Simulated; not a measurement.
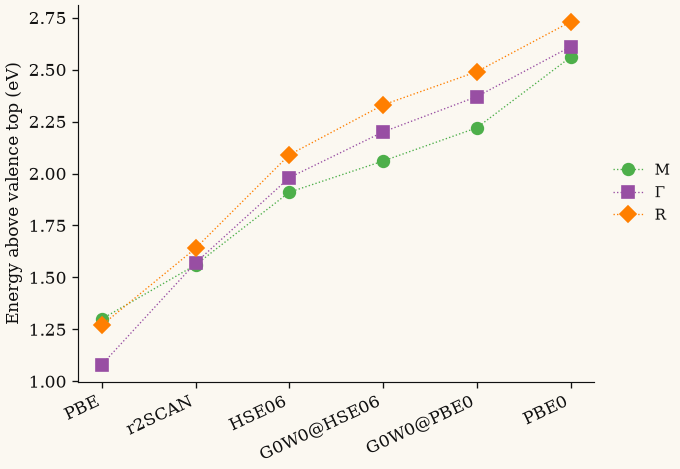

Lowest conduction level at each named k point, counted from the valence-band top at Γ, by several methods on one cell of Ga₂AsP (ordered alloy on zincblende lattice), space group P-4m2 (No. 115), 4 atoms in the cell, relaxed with r2SCAN; a = 3.931 Å, c = 5.553 Å (tetragonal axes). All runs are without spin-orbit coupling and carry no moments.

Does G0W0@HSE06 shift these levels rigidly from HSE06?

Answer. The shifts are +0.15 eV at M, +0.22 eV at Γ and +0.24 eV at R, and at points that aren't plotted +0.21 eV (Z): over the named points that both runs hold, a spread of 0.09 eV on a mean of 0.21 eV, so one shift describes them only roughly.

How do the methods rank at M?

Answer. From low to high: PBE 1.30, r2SCAN 1.56, HSE06 1.91, G0W0@HSE06 2.06, G0W0@PBE0 2.22, PBE0 2.56 eV.

```csv
method,program,M (eV),Γ (eV),R (eV)
PBE,unnamed code,1.30,1.08,1.27
r2SCAN,unnamed code,1.56,1.57,1.64
HSE06,unnamed code,1.91,1.98,2.09
G0W0@HSE06,unnamed code,2.06,2.20,2.33
G0W0@PBE0,unnamed code,2.22,2.37,2.49
PBE0,unnamed code,2.56,2.61,2.73
```

Settings. PBE: built-in PAW set, 6×6×6 k mesh, 420 eV cutoff, Fermi-Dirac smearing of 0.02 eV. r2SCAN: built-in PAW set, 6×6×6 k mesh, 500 eV cutoff, fixed occupations. HSE06: built-in PAW set, 4×4×4 k mesh, 420 eV cutoff, fixed occupations. G0W0@HSE06: HSE06, built-in PAW set, 4×4×4 k mesh, 420 eV cutoff, fixed occupations, G0W0 with empty bands 470, screening cutoff 180 eV and frequency treatment contour deformation. G0W0@PBE0: PBE0, built-in PAW set, 4×4×4 k mesh, 420 eV cutoff, fixed occupations, G0W0 with empty bands 470, screening cutoff 180 eV and frequency treatment contour deformation. PBE0: built-in PAW set, 4×4×4 k mesh, 420 eV cutoff, fixed occupations.

These are six of the 8 methods that were run on this cell. Spin-orbit coupling is left out, which matters for As. The cell was built by a generator and needn't be a form met in nature. r2SCAN, HSE06, G0W0@HSE06, G0W0@PBE0 and PBE0: the PAW data sets were made with another functional. LDA, GGA and most meta-GGA functionals understate gaps. HSE06 and PBE0: the k mesh is thin for exact exchange. G0W0@HSE06 and G0W0@PBE0: the filled d shell of Ga makes GW gaps converge slowly, so they lie under their value at the basis limit. G0W0@HSE06 and G0W0@PBE0: the k mesh is thin for GW. The GW values are at finite bands, cutoffs and mesh, short of the basis limit.

Cost: 6 timed runs behind this (inputs of 4 atoms) took 21 s to 2.9 min of wall time each (median 66 s), on 2 threads of AMD EPYC 7R13 (Zen 3) or Arm Neoverse N1, plus one NVIDIA H100 GPU for 2 of the runs. For example: PBE band structure, 21 s on 2 threads; r2SCAN single point, 27 s on 2 threads; HSE06 single point, 2.6 min on 2 threads; PBE0 single point, 2.9 min on 2 threads. Launch command of the longest: `dft run input.yaml --threads 2 --pin off --max-ram 2211MiB --backend cpu --events-out ev --progress --plain --runs-dir out`. This isn't a like-for-like benchmark. The hosts were shared, so the times are rough. The program was a development build.
